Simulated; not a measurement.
Cu (Fd-3m, No. 227): coordinates from a relaxation with DFT PBE, scalar-relativistic, plane waves, PAW; the starting structure was generated, so it need not be a known form of this composition.

```cif
data_structure
_symmetry_space_group_name_H-M 'Fd-3m:1'
_symmetry_Int_Tables_number 227
_cell_length_a 6.8472
_cell_length_b 6.8472
_cell_length_c 6.8472
_cell_angle_alpha 90.000
_cell_angle_beta 90.000
_cell_angle_gamma 90.000
_cell_volume 321.03
loop_
_atom_site_label
_atom_site_type_symbol
_atom_site_symmetry_multiplicity
_atom_site_Wyckoff_symbol
_atom_site_fract_x
_atom_site_fract_y
_atom_site_fract_z
_atom_site_occupancy
Cu1 Cu 16 c 0.12500 0.62500 0.62500 1
```

What will a Z-contrast image along [210] show? Simulated incoherent Z contrast: every atom adds Z^1.6 spread by a probe of 0.53 Å full width; channelling and multiple scattering are left out. The probe carries 25 % of its weight in a tail 2.5 times as wide. The display is stretched by a gamma of 0.65; percentages refer to the linear signal. Shot noise was added.

Answer. The columns repeat on a rectangular net of 0.77 × 1.71 Å (plane group p2mm). All columns are alike (Cu). The shortest distance between visible columns is 0.77 Å in projection. Along the beam the structure repeats every 15.31 Å (by the cell; the image doesn't show it).

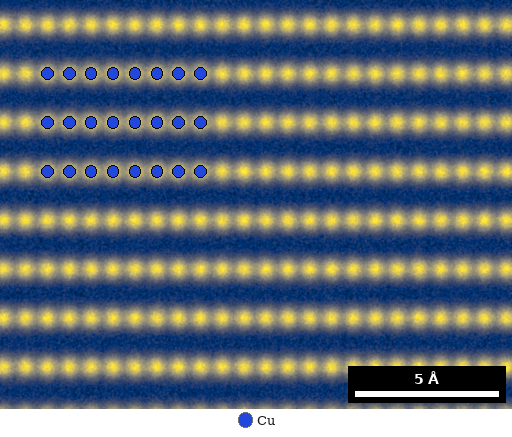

The simulated image, with the columns of the model marked in one corner.

Timing: the PBE cell relaxation behind this (4 atoms in its input) took 40 s of wall time on one thread (processor not recorded). The program was a development build.
